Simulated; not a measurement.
**Ge: geometry relaxation (part 1 of 2)**

The run: geometry relaxation of Ge (P6₃/mmc, 4 atoms in the cell). Method and program: DFT, r2SCAN, plane waves, PAW, no spin polarisation.

The structure was built on a prototype by a generator. The geometry comes from this level: PBE. Figures and captions count atoms from 1; the log counts them from 0 in places.

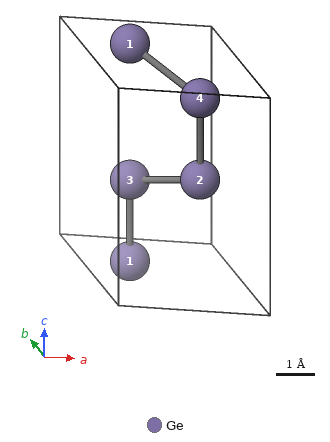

Fig. 1: The structure as given in the input (ball-and-stick view of the cell of the calculation, seen at an oblique angle; atoms are numbered from 1 in the order of the input). Near neighbours in the crystal (not all of them lie inside the picture): Ge has 4 Ge at 2.49 to 2.51 Å.

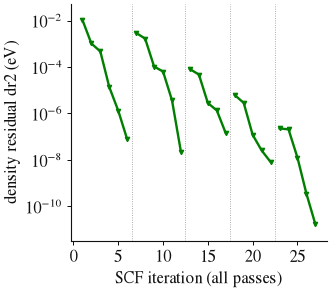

Fig. 2: Convergence of the self-consistent field: density residual dr2 against the SCF iteration. The dotted lines part the SCF passes of the relaxation: geometry steps, rejected trials and re-solves on a re-selected basis. The 5 passes take 5 to 6 iterations each, 27 in all.

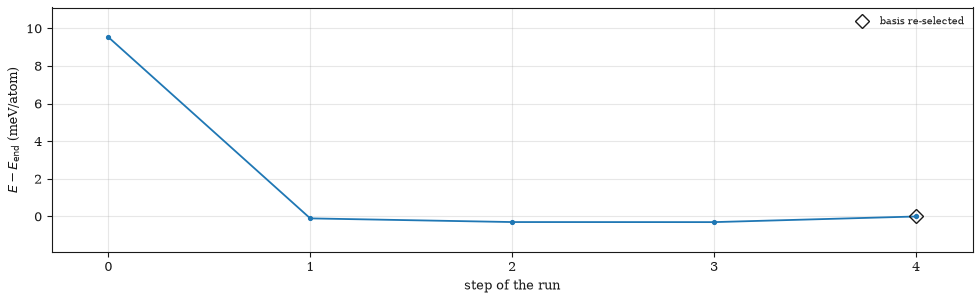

Fig. 3: Progress of the relaxation, step by step (the first geometry is step 0 here and step 1 in the log).

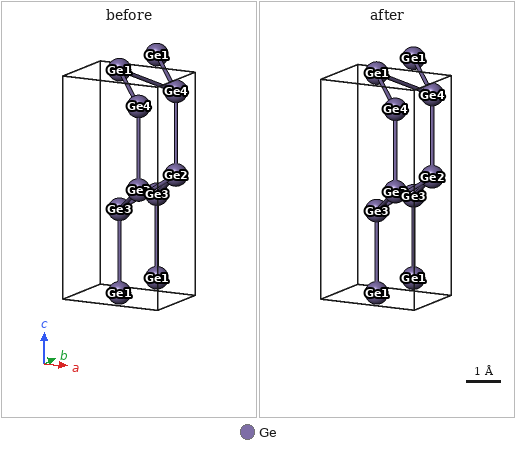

Fig. 4: Before (left) and after (right) the relaxation, at one scale (ball-and-stick view of the cell of the calculation, repeated 1 × 2 × 1, seen slightly off an axis). The energy falls by 9.8 meV per atom in 3 geometry steps. The largest force component goes from 0.0088 to 0.0032 eV/Å. The pressure goes from −2.69 to 0.00 GPa. No atom moves by more than 0.005 Å relative to the cell. Cell: a = b 4.058 → 3.998 Å (−1.5 %), c 6.693 → 6.593 Å (−1.5 %). Volume −4.4 %. Distances before and after: Ge1–Ge3 2.506 → 2.467 Å, Ge1–Ge4 2.489 → 2.452 Å. The space group stays P6_3/mmc (No. 194). A last SCF at the same geometry on a re-selected plane-wave basis shifts the energy by +0.3 meV per atom. (Atoms are counted from 1 in the order of the input.)

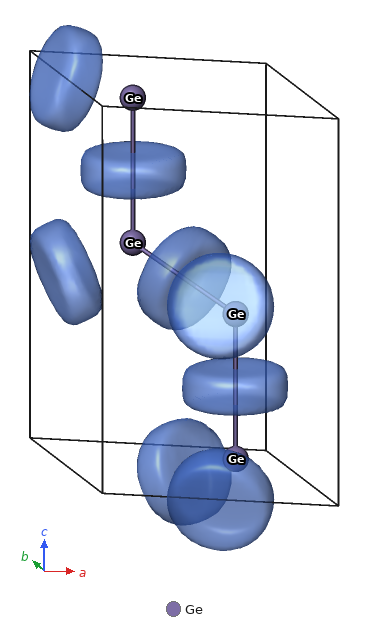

Fig. 5: Isosurface of the electron localisation function at 0.55 (blue), seen slightly off an axis. Only the valence region is drawn (cores and ρ < 0.01 e/Å³ removed). Sticks mark near contacts. The outline is the cell set on symmetry axes. The ELF exceeds this value in eight regions between bonded Ge–Ge atoms (shared pairs), counted in one cell of 4 atoms. The plotted fields are those of the smooth pseudo-waves, so they aren't physical inside the PAW spheres.

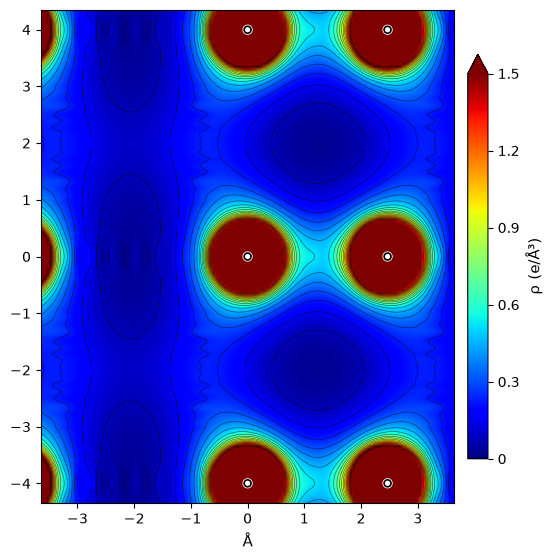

Fig. 6: Valence electron density on the (11̄0) plane of the conventional cell. Circles mark the nuclei in the plane (Ge). Atoms in the plane: Ge. Ge–Ge (2.47 Å): the density is about 0.51 e/Å³ at the midpoint. The density dies away to nearly zero in the voids.

The input and output of the run follow.

**Input file**
```yaml
crystal:
  lattice:
    - [4.0584087531, 0.0, 0.0]
    - [-2.0292043765, 3.5146850791, 0.0]
    - [0.0, 0.0, 6.6929896224]
  atoms:
    - { symbol: Ge, position: [0.3333333333, 0.6666666667, 0.0003197446] }
    - { symbol: Ge, position: [0.6666666667, 0.3333333333, 0.5003197446] }
    - { symbol: Ge, position: [0.3333333333, 0.6666666667, 0.3746802554] }
    - { symbol: Ge, position: [0.6666666667, 0.3333333333, 0.8746802554] }
kpoints:
  mp_grid: { grid: [6, 6, 4] }
hamiltonian:
  xc: r2scan
scf:
  occupations: { method: fermi_dirac, width: 0.02 }
relax:
  f_tol: 0.005
  cell: {}
output:
  write_density: true
  write_potential: true
  elf: true
  volumetric_format: npy
```

Run as:
```bash
dft run input.yaml --threads 4 --pin off --max-ram 7372MiB --backend cpu --events-out ev --progress --plain --runs-dir out
```

**Log**
```
Engine: dft, x86_64-unknown-linux-gnu
Pseudopotentials: kind: paw
Pseudopotential: Ge, paw, valence charge 14, recommended cutoff 500 eV (meta_gga), Ge.paw
Functional definition: r2SCAN
  parameter k0 = 0.174
  parameter k1 = 0.065
  parameter a1 = 4.9479
  exchange = r2scan_x(k0 = k0, k1 = k1, a1 = a1)
  correlation = r2scan_c
Crystal: 4 atoms, lattice volume = 95.469 Å³
Basis set: ecut = 500 eV, 2443 PW (Γ), exchange–correlation on 120×120×200 points (64 copies of the dense FFT grid, shifted against one another)
Bands: 34, of which v1, the nominal top of the filled ones, is band 28 counted from 1 (27 counted from 0)
Symmetry: 24 space group operations
Space group: P63/mmc (ITA 194), of the structure as read, at distance tolerance 4.6e-5 Å
k-points: 21 of 144
Non-local potential: Ge, projectors of the file, l = 0: 2, l = 1: 2, l = 2: 3, l = 3: 1
PAW form: soft (Blöchl's): semilocal exchange-correlation on the pseudo side does not see the compensation charge
PAW frozen core: Ge, regenerated for the run's functional (the file was generated under x = pbe(κ = 0.804, μ = 0.2195149727645171), c = pbe(β = 0.06672455060314922))
PAW one-centre angular grid: Ge, 590 points (default); XC on 160 Gauss nodes
Initial density: superposition of atomic densities (neutral atoms: chi_scale 0, normalization atom), corrected by the library's trained network
Initial wavefunctions: pseudopotential atomic-orbital guess
Functional: x = r2scan, c = r2scan; τ floored in thin density (d = 2e-4 eV/Å³)
SCF iter   1: F=—  HF=-17211.468621 eV  |F-HF|=—  |Δ(HF+E_count)|=         —  Δρ=5.92e-3  dr2=1.07e-2  dr2_τ=7.46e-3  ethr=1.77e-3  ⟨swp⟩=6.6  Hψ=2630  notcnv=0
preconditioner: auto → Resta (q_TF=auto, 2.496 Å⁻¹)  ε∞=2.5  [insulator: Δε(μ)=0.070 eV  Ē_g=23.334 eV  σ=0.020 eV  W_gap=0.69  n_scr=22 (ndim 8)  ℏωp=28.4 eV  f_vac=0.084  D(μ)=0.24/eV (n_scr^D=0)  ε∞_Penn≈2.5]
SCF iter   2: F=—  HF=-17211.480942 eV  |F-HF|=—  |Δ(HF+E_count)|=   1.23e-2  Δρ=1.74e-3  dr2=1.03e-3  dr2_τ=3.56e-5  ethr=1.91e-5  ⟨swp⟩=2.6  Hψ=1583  notcnv=0  defer=28
preconditioner: auto → Kerker (q_TF=auto, 2.496 Å⁻¹)  [metal: Δε(μ)=0.043 eV  Ē_g=23.183 eV  σ=0.020 eV  W_gap=0.47  n_scr=22 (ndim 8)  ℏωp=28.4 eV  f_vac=0.083  D(μ)=0.37/eV (n_scr^D=0)]
SCF iter   3: F=—  HF=-17211.481227 eV  |F-HF|=—  |Δ(HF+E_count)|=   2.86e-4  Δρ=1.16e-3  dr2=4.68e-4  dr2_τ=5.07e-6  ethr=1.83e-6  ⟨swp⟩=2.0  Hψ=1248  notcnv=0  defer=28
SCF iter   4: F=—  HF=-17211.481303 eV  |F-HF|=—  |Δ(HF+E_count)|=   7.60e-5  Δρ=1.30e-4  dr2=1.37e-5  dr2_τ=1.11e-7  ethr=8.35e-7  ⟨swp⟩=2.0  Hψ=756  notcnv=0  defer=28
SCF iter   5: F=—  HF=-17211.481300 eV  |F-HF|=—  |Δ(HF+E_count)|=   3.57e-6  Δρ=3.51e-5  dr2=1.32e-6  dr2_τ=8.26e-9  ethr=2.44e-8  ⟨swp⟩=2.0  Hψ=850  notcnv=0  defer=28
SCF iter   6: F=-17211.481300 eV  HF=-17211.481300 eV  |F-HF|=3.99e-8  |Δ(HF+E_count)|=   3.51e-7  Δρ=8.12e-6  dr2=7.72e-8  dr2_τ=4.51e-10  ethr=1.79e-10  ⟨swp⟩=5.9  Hψ=4557  notcnv=0
SCF 1 converged in 6 iterations: F = -17211.481300 eV  dr2 = 7.72e-8
  greatest PAW one-centre occupation: 0.998 electrons in one spin orbital (limit 2), on the Ge atom at site 2 (counted from 0), in its partial waves of l = 2
relax step   1: F+E_penalty+E_count = -17211.48130024 eV  Δ(F+E_penalty+E_count) = +0.000e0 eV  max|allowed force component| = 8.825e-3 eV/Å  Δτ_max = 0.0000 Å  P = -2.686 GPa  Ω = 95.469 Å³  (6 SCF iters, dr2 threshold 1.00e-7 eV, accepted)
Crystal: 4 atoms, lattice volume = 91.746 Å³
Basis set: ecut = 500 eV, 2311 PW (Γ), exchange–correlation on 120×120×200 points (64 copies of the dense FFT grid, shifted against one another)
Initial density: handed on by an earlier stage of this run
Initial wavefunctions: those handed on with the density
iter 1 solved again at ethr=5.22e-6 eV; its pass at ethr=3.10e-3 eV (dr2=2.93e-3 eV) is discarded
SCF iter   1: F=—  HF=-17211.495391 eV  |F-HF|=—  |Δ(HF+E_count)|=         —  Δρ=1.59e-3  dr2=2.92e-3  dr2_τ=6.10e-3  ethr=5.22e-6  ⟨swp⟩=1.9  Hψ=3475  notcnv=0
preconditioner: auto → Resta (q_TF=auto, 2.513 Å⁻¹)  ε∞=2.5  [insulator: Δε(μ)=0.172 eV  Ē_g=23.361 eV  σ=0.020 eV  W_gap=0.51  n_scr=22 (ndim 8)  ℏωp=29.0 eV  f_vac=0.066  D(μ)=0.44/eV (n_scr^D=0)  ε∞_Penn≈2.5]
SCF iter   2: F=—  HF=-17211.519639 eV  |F-HF|=—  |Δ(HF+E_count)|=   2.42e-2  Δρ=1.29e-3  dr2=1.67e-3  dr2_τ=7.55e-6  ethr=5.21e-6  ⟨swp⟩=2.3  Hψ=1015  notcnv=0
SCF iter   3: F=—  HF=-17211.519945 eV  |F-HF|=—  |Δ(HF+E_count)|=   3.06e-4  Δρ=3.15e-4  dr2=1.05e-4  dr2_τ=5.92e-6  ethr=2.98e-6  ⟨swp⟩=2.1  Hψ=1390  notcnv=0
SCF iter   4: F=—  HF=-17211.519827 eV  |F-HF|=—  |Δ(HF+E_count)|=   1.18e-4  Δρ=3.33e-4  dr2=6.38e-5  dr2_τ=7.12e-7  ethr=1.88e-7  ⟨swp⟩=2.0  Hψ=1303  notcnv=0
SCF iter   5: F=—  HF=-17211.519856 eV  |F-HF|=—  |Δ(HF+E_count)|=   2.86e-5  Δρ=8.18e-5  dr2=3.67e-6  dr2_τ=2.82e-8  ethr=1.14e-7  ⟨swp⟩=3.0  Hψ=1345  notcnv=0
SCF iter   6: F=-17211.519859 eV  HF=-17211.519859 eV  |F-HF|=1.82e-9  |Δ(HF+E_count)|=   3.29e-6  Δρ=4.70e-6  dr2=2.19e-8  dr2_τ=3.77e-10  ethr=7.14e-10  ⟨swp⟩=6.1  Hψ=4716  notcnv=0
SCF 2 converged in 6 iterations: F = -17211.519859 eV  dr2 = 2.19e-8
  greatest PAW one-centre occupation: 0.998 electrons in one spin orbital (limit 2), on the Ge atom at site 3 (counted from 0), in its partial waves of l = 2
relax step   2: F+E_penalty+E_count = -17211.51985891 eV  Δ(F+E_penalty+E_count) = -3.856e-2 eV  max|allowed force component| = 2.294e-2 eV/Å  Δτ_max = 0.0008 Å  P = -0.380 GPa  Ω = 91.746 Å³  energy of the carried Pulay correction = +1.167e-3 eV  (6 SCF iters, dr2 threshold 4.00e-7 eV, accepted)
Crystal: 4 atoms, lattice volume = 91.156 Å³
iter 1 solved again at ethr=2.12e-7 eV; its pass at ethr=3.10e-3 eV (dr2=1.19e-4 eV) is discarded
SCF iter   1: F=—  HF=-17211.519912 eV  |F-HF|=—  |Δ(HF+E_count)|=         —  Δρ=2.74e-4  dr2=8.14e-5  dr2_τ=2.01e-4  ethr=2.12e-7  ⟨swp⟩=2.0  Hψ=3326  notcnv=0
preconditioner: auto → Resta (q_TF=auto, 2.516 Å⁻¹)  ε∞=2.6  [insulator: Δε(μ)=0.064 eV  Ē_g=23.374 eV  σ=0.020 eV  W_gap=0.65  n_scr=22 (ndim 8)  ℏωp=29.1 eV  f_vac=0.073  D(μ)=0.27/eV (n_scr^D=0)  ε∞_Penn≈2.6]
SCF iter   2: F=—  HF=-17211.520633 eV  |F-HF|=—  |Δ(HF+E_count)|=   7.22e-4  Δρ=2.17e-4  dr2=4.72e-5  dr2_τ=2.09e-7  ethr=1.45e-7  ⟨swp⟩=3.0  Hψ=1325  notcnv=0
SCF iter   3: F=—  HF=-17211.520641 eV  |F-HF|=—  |Δ(HF+E_count)|=   7.90e-6  Δρ=5.13e-5  dr2=2.81e-6  dr2_τ=1.61e-7  ethr=8.42e-8  ⟨swp⟩=3.0  Hψ=1328  notcnv=0
SCF iter   4: F=—  HF=-17211.520638 eV  |F-HF|=—  |Δ(HF+E_count)|=   2.70e-6  Δρ=4.99e-5  dr2=1.35e-6  dr2_τ=1.57e-8  ethr=5.02e-9  ⟨swp⟩=2.0  Hψ=1303  notcnv=0
SCF iter   5: F=-17211.520639 eV  HF=-17211.520639 eV  |F-HF|=9.66e-8  |Δ(HF+E_count)|=   5.61e-7  Δρ=1.66e-5  dr2=1.41e-7  dr2_τ=1.15e-9  ethr=7.14e-10  ⟨swp⟩=6.1  Hψ=4171  notcnv=0
SCF 3 converged in 5 iterations: F = -17211.520639 eV  dr2 = 1.41e-7
relax step   3: F+E_penalty+E_count = -17211.52063902 eV  Δ(F+E_penalty+E_count) = -7.801e-4 eV  max|allowed force component| = 1.282e-2 eV/Å  Δτ_max = 0.0014 Å  P = +0.078 GPa  Ω = 91.156 Å³  energy of the carried Pulay correction = +1.356e-3 eV  (5 SCF iters, dr2 threshold 4.00e-7 eV, accepted)
Crystal: 4 atoms, lattice volume = 91.244 Å³
iter 1 solved again at ethr=1.27e-8 eV; its pass at ethr=3.10e-3 eV (dr2=7.13e-6 eV) is discarded
SCF iter   1: F=—  HF=-17211.520607 eV  |F-HF|=—  |Δ(HF+E_count)|=         —  Δρ=1.12e-4  dr2=6.23e-6  dr2_τ=1.94e-5  ethr=1.27e-8  ⟨swp⟩=2.3  Hψ=3323  notcnv=0
preconditioner: auto → Resta (q_TF=auto, 2.515 Å⁻¹)  ε∞=2.5  [insulator: Δε(μ)=0.082 eV  Ē_g=23.367 eV  σ=0.020 eV  W_gap=0.76  n_scr=22 (ndim 8)  ℏωp=29.1 eV  f_vac=0.075  D(μ)=0.20/eV (n_scr^D=0)  ε∞_Penn≈2.5]
SCF iter   2: F=—  HF=-17211.520652 eV  |F-HF|=—  |Δ(HF+E_count)|=   4.50e-5  Δρ=7.10e-5  dr2=2.85e-6  dr2_τ=1.25e-8  ethr=1.11e-8  ⟨swp⟩=2.9  Hψ=1323  notcnv=0
SCF iter   3: F=—  HF=-17211.520652 eV  |F-HF|=—  |Δ(HF+E_count)|=   1.78e-7  Δρ=1.13e-5  dr2=1.20e-7  dr2_τ=3.83e-9  ethr=5.09e-9  ⟨swp⟩=2.0  Hψ=874  notcnv=0
SCF iter   4: F=—  HF=-17211.520652 eV  |F-HF|=—  |Δ(HF+E_count)|=   1.78e-8  Δρ=5.71e-6  dr2=2.57e-8  dr2_τ=1.95e-10  ethr=4.28e-11  ⟨swp⟩=7.8  Hψ=4640  notcnv=0
SCF iter   5: F=-17211.520652 eV  HF=-17211.520652 eV  |F-HF|=1.26e-9  |Δ(HF+E_count)|=   5.17e-9  Δρ=2.85e-6  dr2=8.16e-9  dr2_τ=4.80e-11  ethr=4.28e-11  ⟨swp⟩=6.2  Hψ=3736  notcnv=0
SCF 4 converged in 5 iterations: F = -17211.520652 eV  dr2 = 8.16e-9
```

The r2SCAN relaxation behind this (4 atoms in its input) took 10 s of wall time on 4 threads of Intel Xeon Platinum 8259CL (Skylake/Cascade Lake), with a peak memory of 0.69 GiB. The host was shared, so the time is rough. The program was a development build.
